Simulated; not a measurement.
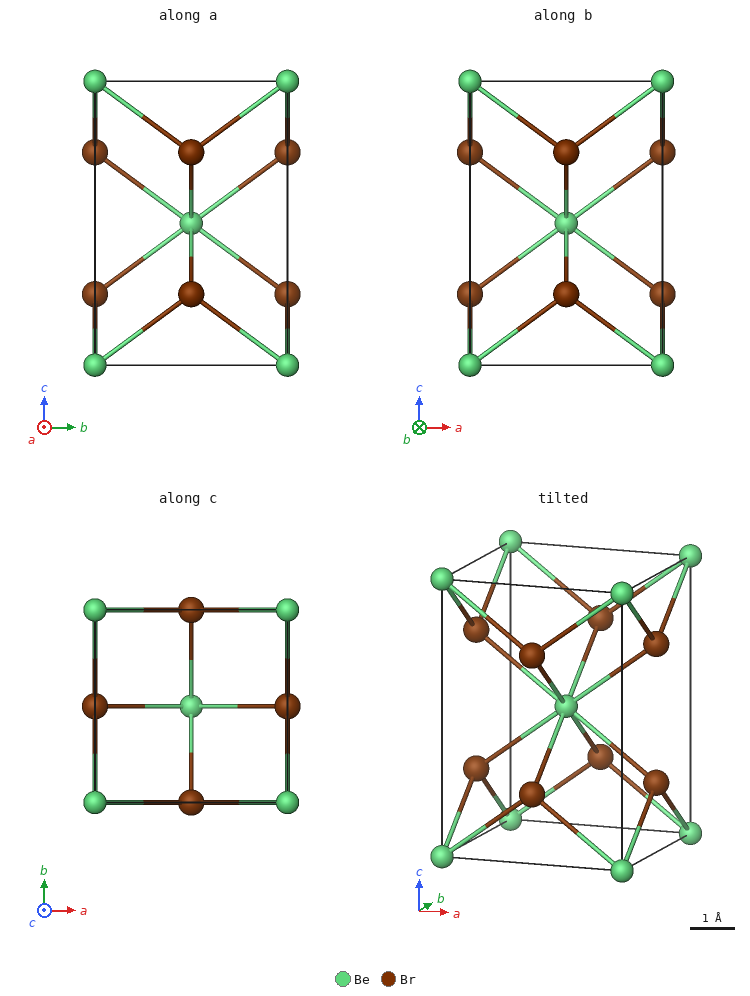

Figure: ball-and-stick view along the a axis, along the b axis, along the c axis and slightly off an axis. The parallelepiped is the conventional unit cell.

Lattice parameters: a = 4.3951 Å, b = 4.3951 Å, c = 6.4766 Å, α = 90.000°, β = 90.000°, γ = 90.000°.

Q: Express the structure as a CIF in P1 with every atom of the cell.

A:
```cif
data_structure
_symmetry_space_group_name_H-M 'P 1'
_symmetry_Int_Tables_number 1
_cell_length_a 4.3951
_cell_length_b 4.3951
_cell_length_c 6.4766
_cell_angle_alpha 90.000
_cell_angle_beta 90.000
_cell_angle_gamma 90.000
_cell_volume 125.11
loop_
_atom_site_label
_atom_site_type_symbol
_atom_site_fract_x
_atom_site_fract_y
_atom_site_fract_z
_atom_site_occupancy
Be1 Be 0.0000 0.0000 0.0000 1
Br1 Br 0.0000 0.5000 0.2500 1
Br2 Br 0.5000 0.0000 0.2500 1
Be2 Be 0.5000 0.5000 0.5000 1
Br3 Br 0.5000 0.0000 0.7500 1
Br4 Br 0.0000 0.5000 0.7500 1
```

The cell started as a structure type filled with these elements by a generator (whether the compound takes this form wasn't checked). The cell was then strained or its atoms displaced on purpose. An electronic-structure calculation with the program was run on it.

At this level of theory the cell isn't at rest (compressed, at 5 GPa), so its distances can differ from those at equilibrium, the more so the softer the solid.

The r2SCAN single point behind this (3 atoms in its input) took 5.9 s of wall time on 4 threads (processor not recorded). Launch command: `dft run input.yaml --threads 4 --pin off --max-ram 3686MiB --backend cpu --events-out ev --progress --plain --runs-dir out`. The program was a development build.
